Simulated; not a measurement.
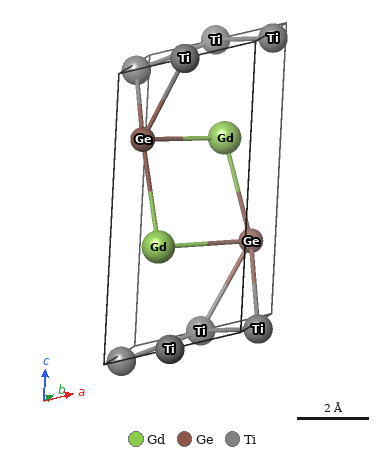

Crystal structure, ball-and-stick style, seen slightly off an axis. The cell (the run's own, in a reduced setting) is drawn as a box.

```xyz
6
Lattice="0.0078 -4.0921 -0.0036 4.1009 -0.0078 -0.0189 2.0184 -2.0430 7.7830" Properties=species:S:1:pos:R:3 pbc="T T T"
Gd    3.9895   -4.0827    5.1594
Gd    2.0960   -1.8815    2.7279
Ge    4.2700   -4.0080    2.1188
Ge    2.0634   -2.2272    5.8043
Ti    6.0707   -4.0346    7.7575
Ti    4.1681   -2.0366    7.5874
```

Method used: DFT, PAW plane waves, PBE. It ran with wavefunction cutoff 420 eV, k-points about 0.32 Å⁻¹ apart, Methfessel-Paxton smearing of 0.18 eV, collinear spins.

Question: Which magnetic order comes out?

Answer: In the lowest state found: ferromagnetic (within this cell). Site moments: 2 Gd +7.1 μB and 2 Ti +0.9 μB. The net spin moment of the whole cell is 17.5 μB, including what lies between the atoms and on sites without an arrow.

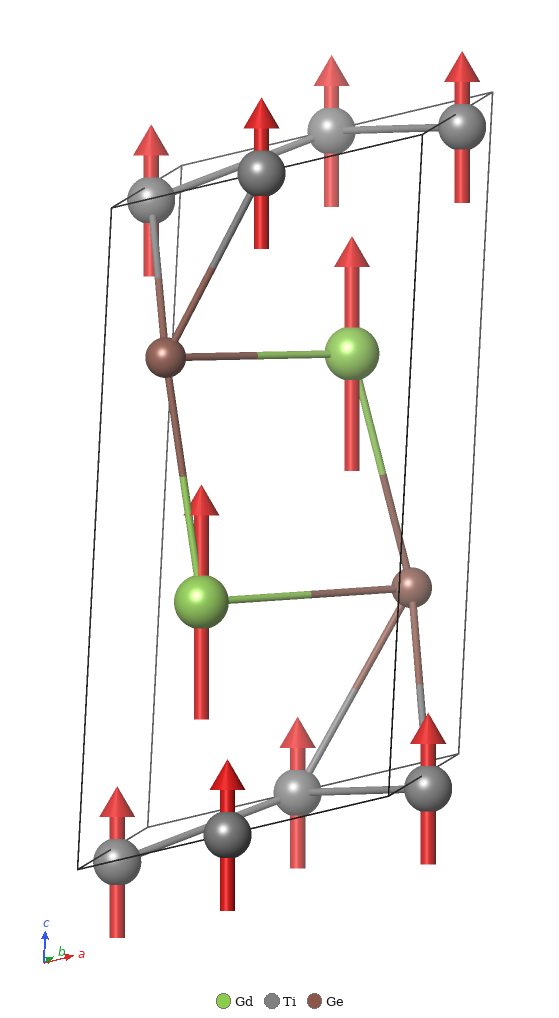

Arrows are the site magnetic moments above 0.25 μB; longer means larger, and red and blue are up and down (without spin-orbit coupling the axis itself is arbitrary).

The structure is a known structure type with the cell strained and the atoms shaken on purpose; no relaxation was done. A calculation with the program used it as input.

At this level of theory the cell isn't at rest (force components up to 1.5 eV/Å), so its distances can differ from those at equilibrium, the more so the softer the solid, and its magnetic state may change on relaxation.

The run behind this (6 atoms in its input) took 2.6 min of wall time on one thread (processor not recorded). The program was a development build.
